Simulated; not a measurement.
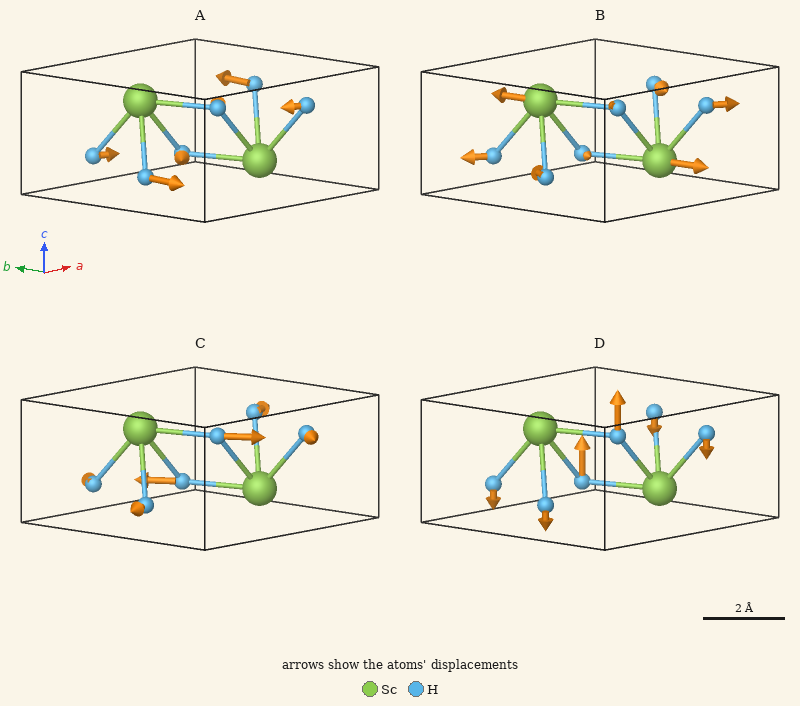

Four optical modes of a crystal of ScH3 (a generated structure) at the zone centre, in no order (one member of each degenerate set). The orange arrows are the displacements of the atoms (eigenvector over the root of the mass), of arbitrary overall length and sign. The picture is a ball-and-stick view of the cell of the calculation, seen from a free direction.

Theory: DFT PBE, scalar-relativistic, plane waves, PAW. Set-up: plane-wave cutoff 420 eV; k-point mesh 6 × 6 × 8; occupations fixed; no spin polarisation.

Frequencies are those without the non-analytic (LO–TO) term.

Question: Order them from the lowest to the highest frequency (imaginary ones first).

Answer: B (285 cm⁻¹), A (821 cm⁻¹), D (1019 cm⁻¹), C (1202 cm⁻¹). B, E₂g: Atoms of one kind move against one another, with no net shift of any sublattice; the kinetic energy is shared as Sc 98 %, H 2 %. A, E₂g: The Sc atoms hardly move; atoms of one kind move against one another, with no net shift of their sublattice; the kinetic energy is shared as H 99 %, Sc 1 %. D, E₂u: The Sc atoms stay at rest; all motion is along c; atoms of one kind move against one another, with no net shift of their sublattice; it stretches the H–Sc bonds (2.05 Å). C, E₂g: The Sc atoms hardly move; atoms of one kind move against one another, with no net shift of their sublattice; it stretches the shortest H–Sc bonds (2.02 Å).

The PBE phonon run behind this needed 8.2 min of wall time on one thread of Arm Neoverse V2, with a peak memory of 1.1 GiB. Command: `dft run input.yaml --threads 1 --pin off --max-ram 2048MiB --backend cpu --events-out ev --progress --plain --runs-dir out`. The host was shared, and the program was a development build.
